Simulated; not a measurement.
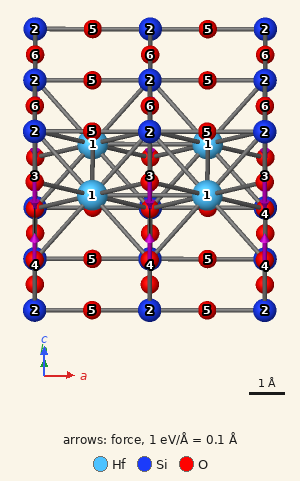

Starting geometry of solid HfSiO₄ (a generated structure, set up in P4/mmm) (coarse preliminary run) with the computed forces as purple arrows. The picture is a ball-and-stick view of the cell of the calculation, repeated 2 × 2 × 1 with one cell outlined, seen from a free direction.

Method: DFT PBE, scalar-relativistic, plane waves, PAW.

The input:
```yaml
crystal:
  lattice:
    - [3.30985422, 0.0, 0.0]
    - [0.0, 3.30985422, 0.0]
    - [0.0, 0.0, 5.74003211]
  atoms:
    - { symbol: Hf, position: [0.5, 0.5, 0.5] }
    - { symbol: Si, position: [0.0, 0.0, 0.0] }
    - { symbol: O, position: [0.0, 0.0, 0.71859187] }
    - { symbol: O, position: [0.0, 0.0, 0.28140813] }
    - { symbol: O, position: [0.5, 0.0, 0.0] }
    - { symbol: O, position: [0.0, 0.5, 0.0] }
basis:
  ecutwfc: 420
kpoints:
  mp_grid: { grid: [6, 6, 4] }
hamiltonian:
  xc: pbe
scf:
  occupations: { method: gaussian, width: 0.1 }
  lower_state_search: "off"
output:
  forces: true
  stress: true
  eigenvalues: true
relax:
  adjacent_minimum: "off"
  f_tol: 0.04
  max_steps: 70
  cell: { stress_tol: 0.4 }
```

Launched with:
```bash
dft run input.yaml --threads 1 --pin off --max-ram 2560MiB --backend cpu --events-out ev --progress --plain --runs-dir out
```

Question: Is this structure relaxed? If not, where do the atoms go?

Answer: It isn't relaxed: the largest force vector, on O atoms, is 8.62 eV/Å. The atoms end up moving mostly along the starting forces (cosine between the two patterns 1.00). After 8 accepted moves (10 points after the start) the energy has fallen by 333 meV per atom. The largest force component goes from 8.6 to 0.00062 eV/Å. Pressure: 10.44 GPa at the start and 0.01 GPa at the end. At 2 points the geometry stayed and the basis and grid were re-selected for the new cell (energy shift of 4.2 meV per atom at most each time). The largest moves relative to the cell, 0.24 Å, are those of O3 and O4. O3 goes along −c. Hf and Si stay in place. The drawn cell changes as follows: a = b 3.310 → 3.206 Å (−3.1 %), c 5.740 → 6.206 Å (+8.1 %); the volume changes by +1.4 %. Near-neighbour distances that change, for instance: Si2–O3 1.615 → 1.985 Å, Hf1–O3 2.656 → 2.527 Å, Hf1–Hf1 3.310 → 3.206 Å, Si2–O5 1.655 → 1.603 Å. Among the angles between lasting bonds that change: Hf1–O3–Hf1 123.6° → 127.5°. The space group stays P4/mmm (No. 123).

A run of the PBE cell relaxation behind this (6 atoms in its input) took 47 s (wall time) on one thread of AMD EPYC 7R43 (Zen 3), with a peak memory of 0.44 GiB. The host was shared, so the time is rough. The program was a development build.
